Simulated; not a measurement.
GaO₄

```
Ga O
1.0
     3.90061    0.00000    0.00000
     0.00000    3.90061    0.00000
     0.00000    0.00000    3.90061
Ga O
1 4
Direct
  0.00000 0.00000 0.00000
  0.50000 0.50000 0.50000
  0.50000 0.00000 0.00000
  0.00000 0.50000 0.00000
  0.00000 0.00000 0.50000
```

Space group Pm-3m; a structure generated by program, which may or may not match a known phase; spin-polarised.

Level of theory: DFT PBE, scalar-relativistic, plane waves, PAW.

Core electrons are frozen (PAW), and the valence fields are smoothed inside the atomic spheres.

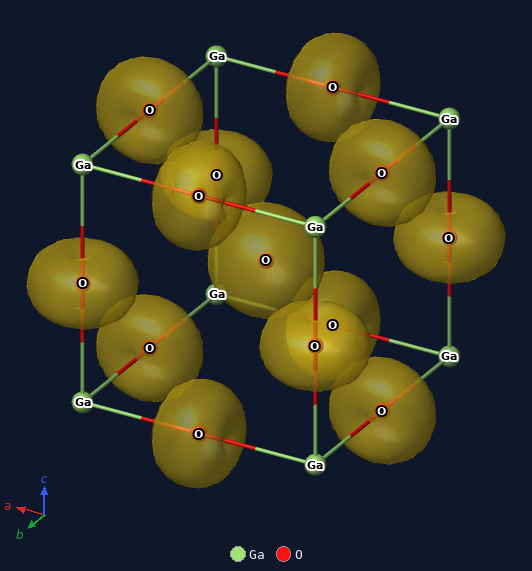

Figure 1. Isosurface of the spin density at +0.15 e/Å³ (yellow), seen at an oblique angle. Sticks mark near contacts.

### Where is the spin, and how is it ordered?

The largest spin moments sit on O: +1.9 μB and +0.9 μB (×3) in one cell of 5 atoms: parallel main moments (a ferromagnetic arrangement) in this solution. The cell of the calculation (5 atoms) carries 5.0 μB of net spin moment.

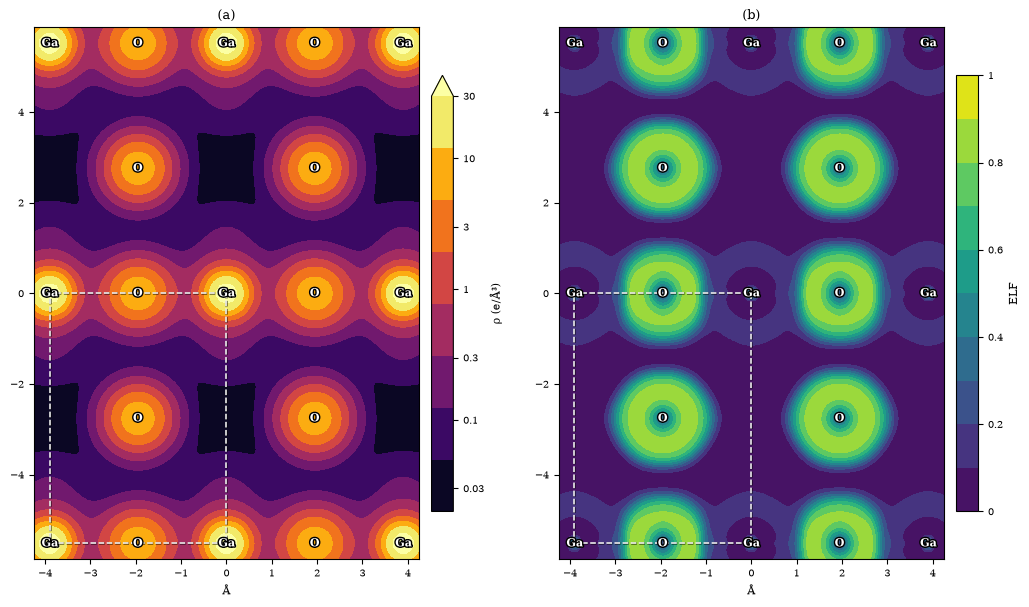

Figure 2. (a) valence electron density; (b) ELF on the (101) plane of the conventional cell.

### What does the map show?

- Atoms in the plane: Ga and O.
- Ga–O (1.95 Å): the density is about 0.66 e/Å³ at the midpoint; the ELF peaks at about 0.85 in the valence shell of O, 0.6 Å from its nucleus, and is about 0.30 at the midpoint.
- Between the atoms the lowest density in this plane is 0.02 e/Å³.

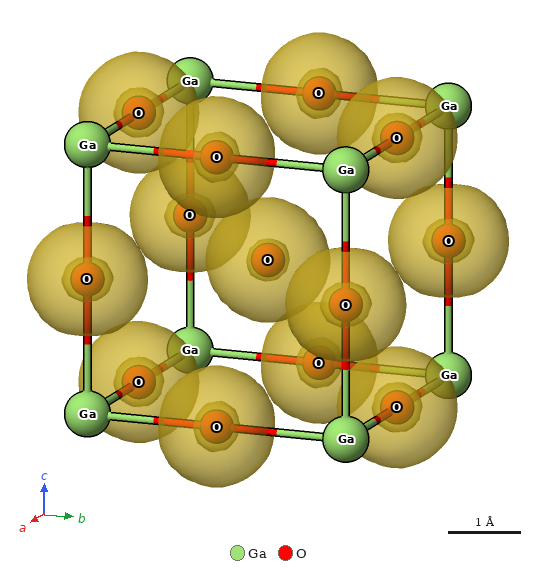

Figure 3. Isosurface of the ELF at 0.7 (yellow), seen slightly off an axis. Only the valence region is drawn (cores and ρ < 0.01 e/Å³ removed). Sticks mark near contacts.

### Identify the bonds, lone pairs and shells in this picture.

The surface consists of four regions wrapped around O (the valence shell of each), counted in one cell of 5 atoms. Any copies at cell faces, edges or corners count once.

### How much charge does the calculation move between the atoms?

Electrons move from Ga towards O. Bader charges: Ga +2.00 and O −0.66 to −0.03 e.

### Metal or insulator at this level of theory?

It is gapless in this calculation (a metal or semimetal).

Cost: the run behind this (5 atoms in its input, 2 SCF iterations) took 48 s of wall time on one thread of Arm Neoverse V2, with a peak memory of 0.41 GiB. Command: `dft run input.yaml --threads 1 --pin off --max-ram 2560MiB --backend cpu --events-out ev --progress --plain --runs-dir out`. The host was shared with other jobs. The program was a development build.
